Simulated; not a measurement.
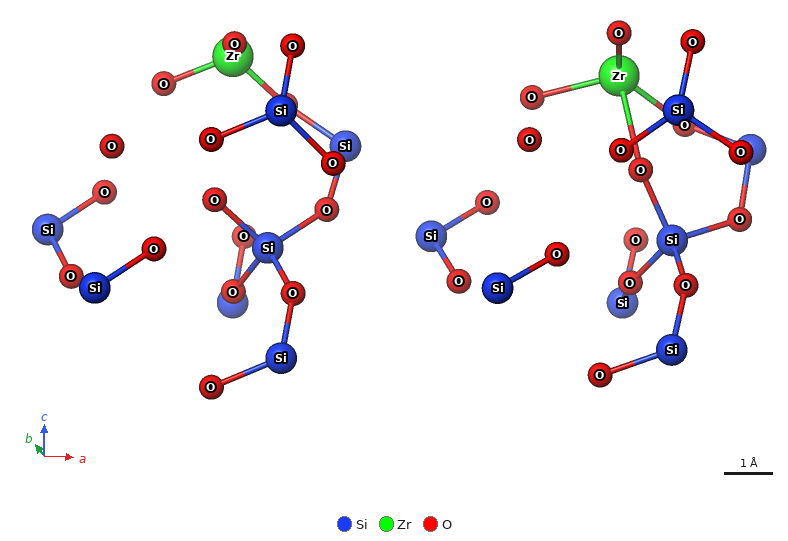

Two geometries of a defect cell of composition Si22ZrO48, drawn at one scale. One is the start of a relaxation, the other its converged end. Style: ball-and-stick. Shown: the atoms within 4.2 Å of the atom that moves most (axes of the cell of the calculation, reduced to other axes (origin shifted)), slightly off an axis. Lengths and directions refer to the drawn axes.

These are results of DFT, PBEsol, PAW, plane waves, not measurements. Set-up: plane-wave cutoff 420 eV; k-point mesh 1 × 1 × 1; mesh shifted by (0.25, 0.25, 0.25); collinear spin; atoms relaxed in a fixed cell; force threshold 0.03 eV/Å; at most 80 steps.

Q: Which geometry has the lower energy?

A: The right one is the relaxed one. The atom that moves furthest is an O atom (1.02 Å along [2 2 1]). Largest moves by element: O 1.02 Å, Zr 0.51 Å, Si 0.35 Å. The cell doesn't change. Among the contacts that change: O–Zr 3.639 → 2.419 Å, O–Zr 1.602 → 1.989 Å, O–Zr 1.592 → 1.927 Å, O–Zr 1.620 → 1.939 Å. New near contacts form: O–Zr (3.64 → 2.42 Å). Bond angles that change, for instance: Si–O–Si 143.4° → 122.3°, Si–O–Zr 142.1° → 127.2°, O–Si–O 110.9° → 100.3°. Over 14 accepted moves (15 points after the start) the energy falls by 12.720 eV per cell of the calculation. The largest force component goes from 19 to 0.024 eV/Å. The line search rejected the trial step at point 11 of the run, counted from 0. Cost: 18 s on 1 × NVIDIA GB200 with 8 threads of Arm Neoverse-V2, peak memory 1.9 GiB.
